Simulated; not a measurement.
# What a change does: single-point calculation on Ge₅Si₃

System: Ge₅Si₃ (16 atoms in the cell).
Method of the first run: DFT HSE06, scalar-relativistic, plane waves, PAW, no spin polarisation.

The structure was built on a prototype by a generator; it need not be a known phase. Text and figures count atoms from 1; the logs count them from 0 in places.

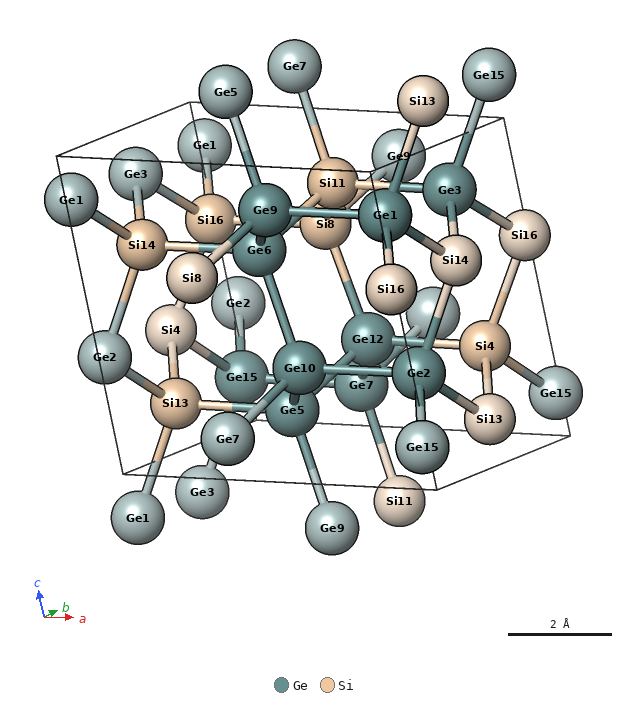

Fig. 1: The structure as given in the input (ball-and-stick view of the cell of the calculation, seen slightly off an axis; neighbours outside the cell are drawn fainter; atoms are numbered from 1 in the order of the input).

## Input file, the first run
```yaml
crystal:
  lattice:
    - [-2.41754e-05, -0.0006958631, -6.4824698972]
    - [-3.924525823, -6.7967037086, -0.0007447391]
    - [-3.9246155911, 6.7967555363, 0.0007154505]
  atoms:
    - { symbol: Ge, position: [0.941444088, 0.165130271, 0.8325315963] }
    - { symbol: Ge, position: [0.9406305792, 0.1711199205, 0.3356635749] }
    - { symbol: Ge, position: [0.9332313024, 0.6651267641, 0.8278794806] }
    - { symbol: Si, position: [0.9418063868, 0.6653778249, 0.3369264615] }
    - { symbol: Ge, position: [0.4323085251, 0.3348722058, 0.166869893] }
    - { symbol: Ge, position: [0.4322939269, 0.3381291947, 0.669458153] }
    - { symbol: Ge, position: [0.4406151798, 0.8299002234, 0.1626780578] }
    - { symbol: Si, position: [0.4340127902, 0.83067929, 0.6676566151] }
    - { symbol: Ge, position: [0.56111083, 0.1618851507, 0.8308460286] }
    - { symbol: Ge, position: [0.5619730435, 0.1677692438, 0.3339053273] }
    - { symbol: Si, position: [0.560621402, 0.6684149891, 0.8299590324] }
    - { symbol: Ge, position: [0.5691746861, 0.6684488345, 0.3390019391] }
    - { symbol: Si, position: [0.0608354985, 0.3377613424, 0.1685127731] }
    - { symbol: Si, position: [0.0608302389, 0.3347413519, 0.6678278699] }
    - { symbol: Ge, position: [0.061376336, 0.8300504631, 0.167235731] }
    - { symbol: Si, position: [0.0677351865, 0.83059293, 0.6630474665] }
basis:
  ecutwfc: 420
kpoints:
  mp_grid: { grid: [2, 2, 2] }
  band_path:
    path: [[0.0, 0.0, 0.0], [0.385417, -0.013021, 0.015625]]
    npoints: 1
hamiltonian:
  xc: hse06
scf:
  occupations: { method: gaussian, width: 0.01 }
  n_extra_bands: 11
output:
  eigenvalues: true
```

Launched with:
```bash
dft run input.yaml --threads 4 --pin off --max-ram 10240MiB --backend cpu --events-out ev --progress --plain --runs-dir out
```

Hardware: 4 threads of Intel Xeon @ 2.70GHz, 189 GiB of memory available, shared host.

## Output, shortened to warnings, some set-up lines, iterations and results (the first run)
```
Basis set: ecut = 420 eV, 6755 PW (Γ)
Symmetry: 1 space group operations
k-points: 8
Initial density: superposition of atomic densities (neutral atoms: chi_scale 0, normalization atom), corrected by the library's trained network
[...]
SCF iter   1: F=—  HF=-46763.248884 eV  |F-HF|=—  |Δ(HF+E_count)|=         —  Δρ=2.44e-3  dr2=1.85e-2  ethr=1.77e-3  ⟨swp⟩=7.5  Hψ=3031  notcnv=0
SCF iter   2: F=—  HF=-46763.249135 eV  |F-HF|=—  |Δ(HF+E_count)|=   2.51e-4  Δρ=1.10e-3  dr2=3.66e-3  ethr=1.13e-5  ⟨swp⟩=6.9  Hψ=2287  notcnv=0  defer=21
SCF iter   3: F=—  HF=-46763.249924 eV  |F-HF|=—  |Δ(HF+E_count)|=   7.89e-4  Δρ=4.09e-4  dr2=2.48e-3  ethr=2.23e-6  ⟨swp⟩=6.9  Hψ=2040  notcnv=0  defer=12
SCF iter   4: F=—  HF=-46763.249422 eV  |F-HF|=—  |Δ(HF+E_count)|=   5.02e-4  Δρ=1.20e-4  dr2=1.91e-4  ethr=1.12e-7  ⟨swp⟩=3.2  Hψ=3284  notcnv=0  defer=4
SCF iter   5: F=—  HF=-46763.249401 eV  |F-HF|=—  |Δ(HF+E_count)|=   2.11e-5  Δρ=5.46e-5  dr2=1.01e-5  ethr=1.12e-7  ⟨swp⟩=4.0  Hψ=1593  notcnv=0  defer=4
[... 11 lines ...]
SCF iter   1: F=—  HF=-46775.146754 eV  |F-HF|=—  |Δ(HF+E_count)|=         —  Δρ=7.24e-5  dr2=1.08e-5  ethr=8.14e-7  ⟨swp⟩=7.6  Hψ=1695  notcnv=0
SCF iter   2: F=—  HF=-46775.146759 eV  |F-HF|=—  |Δ(HF+E_count)|=   4.35e-6  Δρ=1.07e-5  dr2=1.00e-6  ethr=1.88e-10  ⟨swp⟩=2.9  Hψ=4084  notcnv=0  defer=1
SCF iter   3: F=—  HF=-46775.146764 eV  |F-HF|=—  |Δ(HF+E_count)|=   4.82e-6  Δρ=8.72e-6  dr2=2.51e-7  ethr=1.88e-10  ⟨swp⟩=5.1  Hψ=2467  notcnv=0  defer=3
SCF iter   4: F=-46775.146764 eV  HF=-46775.146764 eV  |F-HF|=2.43e-8  |Δ(HF+E_count)|=   4.57e-8  Δρ=2.15e-6  dr2=3.31e-8  ethr=1.19e-10  ⟨swp⟩=3.1  Hψ=1721  notcnv=0
SCF 3 converged in 4 iterations: F = -46775.146764 eV  dr2 = 3.31e-8
hybrid outer 2: dexx = +6.729e-6 eV, tail = 2.33e-7 eV, Δε = 2.55e-3 eV (about 1.03e-4 eV left of the loop's levels)
NSCF: frozen V_eff on 2 k-points
hybrid SCF converged: 2 outer / 12 inner (+6 warm-up), last move |dexx| = 6.73e-6 eV, tail = 2.33e-7 eV
Stability not checked: this state was not tested for a lower state beside it, because the functional holds exact exchange (a hybrid, or Hartree-Fock), whose exchange loop this test does not read (fock_operator; see scf.lower_state_search)
Free energy (F): -46775.146764 eV
Frozen-core exchange: fock
Harris-Foulkes:  -46775.146764 eV  (|F-HF|=2.43e-8)
Internal energy: -46775.146764 eV  (E = F + TS)
E sigma→0 (E₀):  -46775.146764 eV
Fermi energy:    8.061598 eV
--- Per-component energies (eV) ---
  E_band       = -1910.249975
  E_kinetic    = 1350.839841
  E_local      = -27491.696755  (includes V_loc(G=0)·N_el)
  E_nonlocal   = 4351.485075
  E_hartree    = 12197.974415
  E_xc         = -878.479406
  E_vxc        = -748.646696  (∫ρ·V_xc dr)
  E_exx        = -578.870938  (= α·E_x^exact, valence–valence)
  E_paw        = -22924.557465  (= ΣΔE_a)
  E_vpaw       = -2610.440127  (= ΣTr[D̂ρ^β])
  E_aug_tail   = 0.003169  (compensation charges beyond the density's cutoff)
  E_ewald      = -12797.836267
  E_core_change = -4.008434  (= ΣΔE_core)
  E_smearing   = -0.000000  (= −TS)
  E_closure    = -0.000000  (closes the sum)
  Σ components = -46775.146764   (vs F -46775.146764, Δ=-7.28e-12)
```

The input of the second run differs as follows (lines with − go, lines with + come):
```diff
-  xc: hse06
+  xc: pbesol
+  forces: true
+  stress: true
```

What does this change do to the results?

The total energies belong to different methods, so their difference says nothing on which is more stable or more accurate. The gap on the mesh goes from 0.76 to 0.12 eV. The functional changes from HSE06 to PBEsol. Exact exchange removes part of the self-interaction error of semilocal functionals, which pushes filled and empty levels apart. The SCF takes 7 iterations against 18. On the same kind of shared host the second run took about 0.043 times as long.

## Output, shortened to warnings, some set-up lines, iterations and results (the second run)
```
Basis set: ecut = 420 eV, 6755 PW (Γ), exchange–correlation on 90×108×108 points (8 copies of the dense FFT grid, shifted against one another)
Symmetry: 1 space group operations
k-points: 8
Initial density: superposition of atomic densities (neutral atoms: chi_scale 0, normalization atom), corrected by the library's trained network
[...]
SCF iter   1: F=—  HF=-46262.691860 eV  |F-HF|=—  |Δ(HF+E_count)|=         —  Δρ=2.79e-3  dr2=2.64e-2  ethr=1.77e-3  ⟨swp⟩=6.4  Hψ=2860  notcnv=0  defer=3
SCF iter   2: F=—  HF=-46262.678936 eV  |F-HF|=—  |Δ(HF+E_count)|=   1.29e-2  Δρ=1.55e-3  dr2=6.95e-3  ethr=1.61e-5  ⟨swp⟩=2.8  Hψ=1380  notcnv=0  defer=34
SCF iter   3: F=—  HF=-46262.678079 eV  |F-HF|=—  |Δ(HF+E_count)|=   8.57e-4  Δρ=4.31e-4  dr2=6.80e-4  ethr=4.24e-6  ⟨swp⟩=2.0  Hψ=1420  notcnv=0  defer=34
SCF iter   4: F=—  HF=-46262.677603 eV  |F-HF|=—  |Δ(HF+E_count)|=   4.76e-4  Δρ=1.26e-4  dr2=4.87e-5  ethr=4.15e-7  ⟨swp⟩=2.0  Hψ=1366  notcnv=0  defer=34
SCF iter   5: F=—  HF=-46262.677622 eV  |F-HF|=—  |Δ(HF+E_count)|=   1.90e-5  Δρ=3.01e-5  dr2=4.14e-6  ethr=2.97e-8  ⟨swp⟩=3.0  Hψ=1501  notcnv=0  defer=34
SCF iter   6: F=—  HF=-46262.677624 eV  |F-HF|=—  |Δ(HF+E_count)|=   2.01e-6  Δρ=1.16e-5  dr2=5.88e-7  ethr=2.52e-9  ⟨swp⟩=2.0  Hψ=1366  notcnv=0  defer=34
SCF iter   7: F=-46262.677624 eV  HF=-46262.677624 eV  |F-HF|=8.62e-8  |Δ(HF+E_count)|=   1.30e-7  Δρ=4.16e-6  dr2=8.32e-8  ethr=6.10e-11  ⟨swp⟩=11.1  Hψ=3484  notcnv=0
SCF 1 converged in 7 iterations: F = -46262.677624 eV  dr2 = 8.32e-8
NSCF: frozen V_eff on 2 k-points
SCF converged after 7 iterations
Free energy (F): -46262.677624 eV
Harris-Foulkes:  -46262.677624 eV  (|F-HF|=8.62e-8)
Internal energy: -46262.677624 eV  (E = F + TS)
E sigma→0 (E₀):  -46262.677624 eV
Fermi energy:    7.966954 eV
--- Per-component energies (eV) ---
  E_band       = -1532.330103
  E_kinetic    = 1359.495580
  E_local      = -27488.466176  (includes V_loc(G=0)·N_el)
  E_nonlocal   = 4361.901762
  E_hartree    = 12160.748948
  E_xc         = -1077.680354
  E_vxc        = -928.489865  (∫ρ·V_xc dr)
  E_paw        = -22790.212955  (= ΣΔE_a)
  E_vpaw       = -3158.275098  (= ΣTr[D̂ρ^β])
  E_aug_tail   = 0.003112  (compensation charges beyond the density's cutoff)
  E_ewald      = -12797.836267
  E_core_change = 9.368726  (= ΣΔE_core)
  E_smearing   = -0.000000  (= −TS)
  E_closure    = -0.000000  (closes the sum)
  Σ components = -46262.677624   (vs F -46262.677624, Δ=0.00e0)
--- Forces (eV/Å), atoms counted from 1 ---
  atom   1  Ge    -0.00604584    -0.02873001    -0.04610869
  atom   2  Ge    -0.04431222     0.06088155    -0.07420484
  atom   3  Ge     0.04838830     0.05770586    -0.03274299
  atom   4  Si     0.01570069    -0.03818487    -0.02949327
  atom   5  Ge     0.05695084     0.03304627    -0.01832374
  atom   6  Ge     0.00816078    -0.04348568    -0.03388908
  atom   7  Ge    -0.02790817    -0.04834981    -0.05645807
  atom   8  Si    -0.04798429     0.00197810    -0.00948832
  atom   9  Ge    -0.02401973     0.03591254     0.03565524
  atom  10  Ge     0.05963791    -0.01490652     0.04907643
  atom  11  Si    -0.05031240     0.01996502     0.03748388
  atom  12  Ge     0.00731108     0.03947809     0.02531976
  atom  13  Si    -0.04675912    -0.03161686     0.05581125
  atom  14  Si     0.01877765    -0.00640271     0.03248165
  atom  15  Ge    -0.01283027     0.00239023     0.05755284
  atom  16  Si     0.04523239    -0.03968291     0.00732998
  max |Σ_I F_I| component: 1.24e-5 eV/Å
--- Stress (GPa, compression-positive) ---
        0.759476       0.000127      -0.002377
        0.000127       0.670925      -0.026855
       -0.002377      -0.026855      -1.077987
  P = ⅓ Tr σ = 0.1175 GPa (1.175 kbar)
```

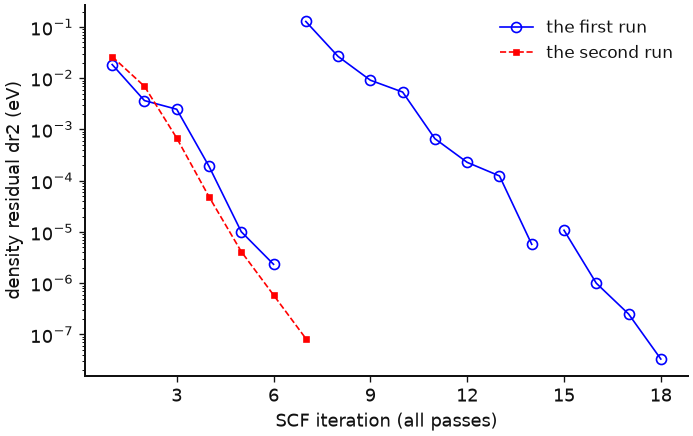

Fig. 2: Convergence of the two runs: density residual dr2 against the SCF iteration. A break in a curve parts two SCF passes. The first run takes 18 iterations in all, and the second run takes 7.

## The two runs side by side

| quantity | the first run | the second run |
| --- | --- | --- |
| outcome | converged | converged |
| free energy per atom (eV) | −2923.4467 | −2891.4174 |
| gap on the mesh (eV) | 0.76 | 0.12 |
| SCF iterations | 18 | 7 |
| irreducible k-points | 8 | 8 |
| plane waves at Γ | 6755 | 6755 |
| pressure (GPa) | – | 0.12 |
| largest force (eV/Å) | – | 0.106 |
| wall time (shared host) | 3.5 min | 9.1 s |

For the second run: The k-point mesh may be coarse for a cell of this size, so the results may not be converged.
